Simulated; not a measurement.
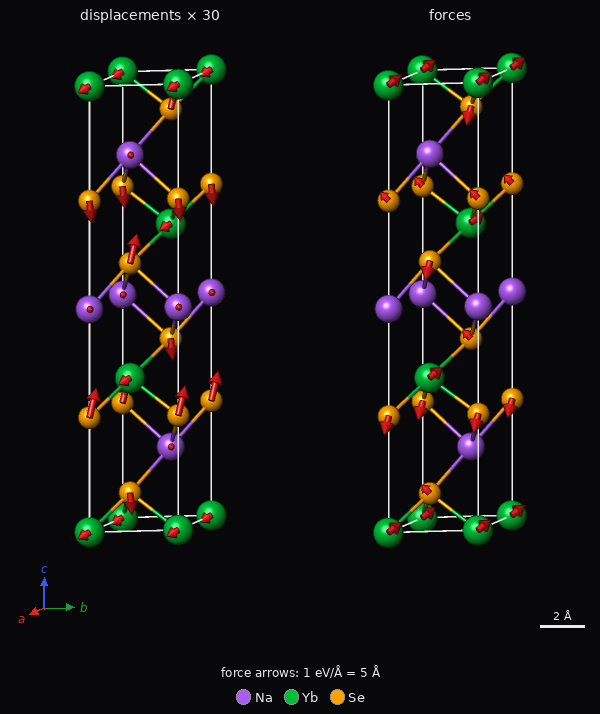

Left: crystalline NaYbSe2 (built on the NaFeO2 type), with red arrows for the displacements applied to it (without the part that the change of the cell carries along). Right: the displaced structure with the computed forces. Besides, the cell is strained by +2.1 % roughly along a, +0.4 % roughly along [2 3 1], +0.3 % in a general direction near [2 3 −1] (volume +2.8 %). A ball-and-stick model of the conventional cell (3 times the calculation's cell), seen slightly off an axis. Lengths and directions refer to the drawn axes.

Method: DFT PBE, scalar-relativistic, plane waves, PAW. (plane-wave cutoff 420 eV; k-point mesh 10 × 10 × 10; occupations gaussian; smearing width 0.05 eV; collinear spin)

Where do the forces point?

Answer. Atoms are displaced by up to 0.05 Å (root mean square over those that move 0.03 Å) relative to the cell: Na 0.01 Å along [1 1 0], Yb 0.02 Å in a general direction near [3 −3 −1]. No relaxation follows. Some distances before and after: Na–Se 3.044 → 3.074 to 3.125 Å, Se–Yb 2.868 → 2.844 to 2.909 Å. The space group (tolerance 0.01 Å) goes from R-3m (No. 166) to P1 (No. 1). The energy rises by 4.4 meV per atom. The pressure goes from 0.0 to −0.7 GPa. The principal stresses (compression positive) are −0.2 GPa roughly along [2 3 −1], −0.6 GPa in a general direction near [0 3 1], −1.3 GPa roughly along a. The largest force is 0.2 eV/Å, on a Se atom. The forces mostly point back along the displacements (cosine −0.90). The absolute magnetisation per cell goes from 0.53 to 0.60 μB (net moment 0.52 and 0.59 μB).

Limits of the set-up: 4f states are treated without a Hubbard U.

Wall-clock times with 4 atoms in the input: PBE cell relaxation, 52 s; PBE single point, 72 s. They ran on 4 threads of AMD EPYC 9R45 (Zen 5). Launch command: `dft run input.yaml --threads 4 --pin off --max-ram 7168MiB --backend cpu --events-out ev --progress --plain --runs-dir out`. This isn't a like-for-like benchmark. The hosts were shared, so the times are rough. The program was a development build.
